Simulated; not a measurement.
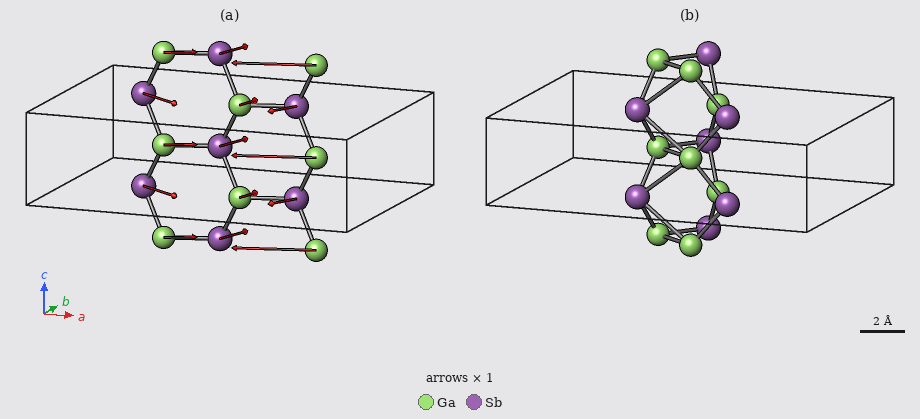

The structure of a wire of composition GaSb before (left) and after (right) a relaxation, at one scale. The red arrows give the displacements (the part carried along by the change of the cell is left out), at their true length.

A ball-and-stick model of the cell of the calculation, with the vacuum cut short, seen slightly off an axis.

Case: zigzag ribbon, 3 formula units a period, edge spins parallel.

Computed with DFT PBE, scalar-relativistic, plane waves, PAW. Settings: plane-wave cutoff 420 eV; k-point mesh 1 × 1 × 12; occupations gaussian; smearing width 0.05 eV; collinear spin; cell relaxed at fixed a, b, alpha, beta, gamma; force threshold 0.02 eV/Å; at most 45 steps.

Question: Describe what moved and what it gained.

Answer: The energy falls by 1.270 eV per cell of the calculation in 31 accepted moves (33 points after the start). Largest force component: 0.37 eV/Å at the start, 0.018 eV/Å at the end. The line search rejected the trial step at point 22 of the run, counted from 0. The SCF was repeated once at an unchanged geometry on a basis and grid sized afresh for the cell, which shifted the energy by 2.2 meV per cell of the calculation at most. The largest move relative to the centre of the atoms is that of a Ga atom, 3.99 Å. By element the largest moves are Ga 3.99 Å, Sb 2.81 Å. Along the periodic axis the drawn cell goes c 4.376 → 4.121 Å (−5.8 %). Near-neighbour distances that change, for instance: Ga–Sb 9.135 → 3.372 Å, Ga–Ga 7.579 → 2.769 Å, Ga–Sb 2.621 → 2.726 Å, Ga–Sb 2.621 → 2.696 Å. New near contacts form, among them: Ga–Ga (7.58 → 2.77 Å). Bond angles that change, for instance: Ga–Sb–Ga 113.2° → 72.1°, Ga–Sb–Ga 113.2° → 80.4°, Sb–Ga–Sb 113.2° → 129.2°. The program noted that the starting moments weren't kept. The run may lie on a higher electronic state than the lowest, so the end point isn't shown to be the ground-state structure. The run took 17 min on 4 threads of Arm Neoverse V2, with other jobs on the host, peak memory 1.7 GiB.

Limits of the set-up: the k-point mesh may be coarse for a cell with partly filled bands.
